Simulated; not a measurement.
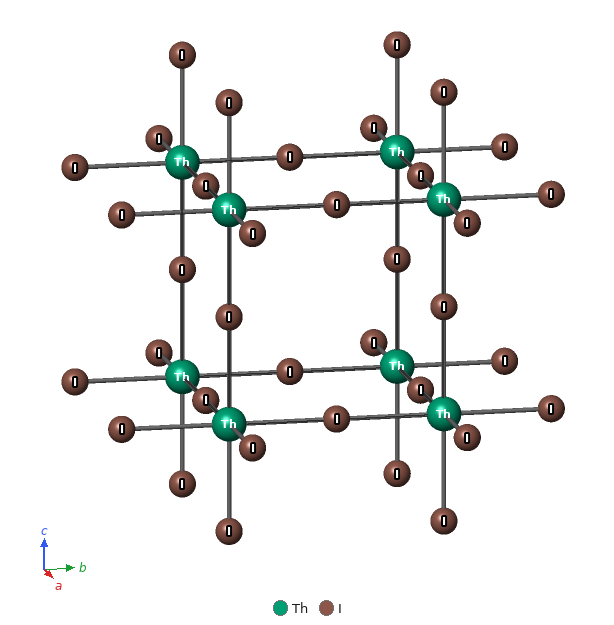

Crystal structure, ball-and-stick style, seen slightly off an axis. The edges of the conventional unit cell are marked. Every bond is drawn to its end, so some atoms lie outside the box.

ThI3, ReO₃ type, space group Pm-3m (No. 221), a = 6.177 Å, b = 6.177 Å, c = 6.177 Å, α = 90.00°, β = 90.00°, γ = 90.00°. Provenance: a structure type filled with these elements by a generator (whether the compound takes this form wasn't checked). Earlier steps of the study may have refined or changed the cell and positions. The program was used for an electronic-structure calculation on it.

This one geometry was computed with an electronic-structure code (DFT, plane waves, PAW) at five levels of theory: PBEsol, PBE, r2SCAN, PBE with spin-orbit coupling and LDA.

### Which level gives the highest pressure at this volume, and what does that say about its equilibrium volume?

Highest: PBE (0.0 GPa), r2SCAN (0.0 GPa) and PBE with spin-orbit coupling (0.1 GPa), which points to the largest equilibrium volume. Lowest, with the smallest volume: LDA (-1.8 GPa). Levels within 0.5 GPa of each other can't be told apart.

### How does the band gap change with the level of theory?

All levels give a metal.

### Collect the results in a table.

| level | cutoff (eV) | k-mesh of the run's cell | gap (eV) | pressure (GPa) |
| --- | --- | --- | --- | --- |
| PBEsol | 420 | 6×6×6 | metal | -1.1 |
| PBE | 420 | 6×6×6 | metal | 0.0 |
| r2SCAN | 500 | 6×6×6 | metal | 0.0 |
| PBE with spin-orbit coupling | 420 | 6×6×6 | metal | 0.1 |
| LDA | 420 | 6×6×6 | metal | -1.8 |

Gaps are taken on the k-mesh, the band path or extra points of each run.

Wall times with 4 atoms in the input: PBE single point, 4.8 s; LDA single point, 6.1 s; PBEsol single point, 6.1 s; r2SCAN single point, 15 s; PBE single point with spin-orbit coupling, 62 s. They ran on 2 threads of Arm Neoverse V2. Launch command: `dft run input.yaml --threads 2 --pin off --max-ram 3072MiB --backend cpu --events-out ev --progress --plain --runs-dir out`. The times give a sense of scale, and aren't a controlled comparison. The hosts were shared, so the times are rough. The program was a development build.
